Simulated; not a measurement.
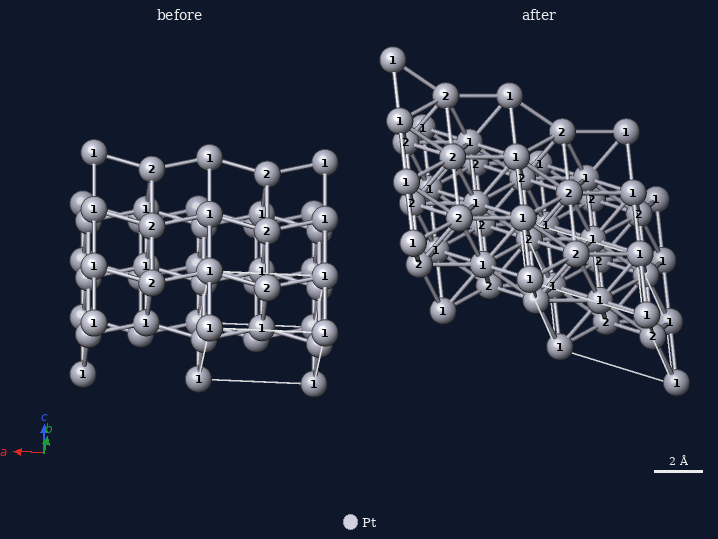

The structure of a crystal of Pt (a generated structure, set up in I4_1/amd) before (left) and after (right) a relaxation, at one scale.

A ball-and-stick model of the conventional cell (2 times the calculation's cell), repeated 2 × 1 × 3 with one cell outlined, seen from a free direction. Lengths and directions refer to the drawn axes.

Phase: beta-Sn type.

The calculation used an electronic-structure code, DFT, PBEsol, plane waves (420 eV) with PAW, scalar-relativistic.

Input
```yaml
crystal:
  lattice:
    - [-2.4392984224, 2.4392984224, 1.3318569387]
    - [2.4392984224, -2.4392984224, 1.3318569387]
    - [2.4392984224, 2.4392984224, -1.3318569387]
  atoms:
    - { symbol: Pt, position: [0.0, 0.0, 0.0] }
    - { symbol: Pt, position: [0.75, 0.25, 0.5] }
hamiltonian:
  xc: pbesol
  pseudopotentials:
    kind: paw
    paw:
      Pt: "pseudopotentials/Pt.paw"
basis:
  ecutwfc: 420
  fft_grid_basis: typed
kpoints:
  mp_grid: { grid: [13, 13, 9], shift: [0, 0, 0] }
magnetization:
  spin_polarized: false
scf:
  occupations: { method: fermi_dirac, width: 0.1 }
relax:
  max_steps: 60
  f_tol: 0.01
  cell: {}
```

Launched with:
```bash
dft run input.yaml --threads 2 --pin off --max-ram 5120MiB --backend cpu --events-out ev --progress --plain --runs-dir out
```

### Summarise the run.

The largest moves relative to the cell, 0.20 Å, are those of Pt1 and Pt2. Pt1 goes along [−1 1 0]. The volume changes by −4.4 %, with a = b 4.879 → 5.425 Å (+11.2 %), c 2.664 → 2.733 Å (+2.6 %), α 90.0° → 75.4°, β 90.0° → 75.4°, γ 90.0° → 51.7°. Some distances before and after: Pt1–Pt1 3.698 → 2.732 Å, Pt1–Pt2 3.153 → 2.825 Å, Pt1–Pt2 (another image) 2.529 → 2.825 Å, Pt1–Pt1 (another image) 2.664 → 2.733 Å. New near contacts form: Pt1–Pt1 (3.70 → 2.73 Å), Pt2–Pt2 (3.70 → 2.73 Å). Among the angles between lasting bonds that change: Pt2–Pt1–Pt2 94.0° → 147.6°, Pt2–Pt1–Pt2 94.0° → 57.8°, Pt2–Pt1–Pt2 94.0° → 112.1°. The space group (tolerance 0.01 Å) goes from I4_1/amd (No. 141) to P6_3/mmc (No. 194). After 27 accepted moves (35 points after the start) the energy has fallen by 0.651 eV per cell of the calculation. Largest force component: 0.00047 eV/Å at the start, under 0.0001 eV/Å at the end. The pressure goes from 10.51 to 0.02 GPa. The line search rejected the trial steps at points 1, 20, 21, 24 of the run, counted from 0. At 4 points the geometry stayed and the basis and grid were re-selected for the new cell (energy shift of 93.4 meV per cell of the calculation at most each time). The program noted that a PAW file was made for another functional than the run's. Cost: 2.8 min on 2 threads of Arm Neoverse V2, on a shared host, peak memory 0.5 GiB.
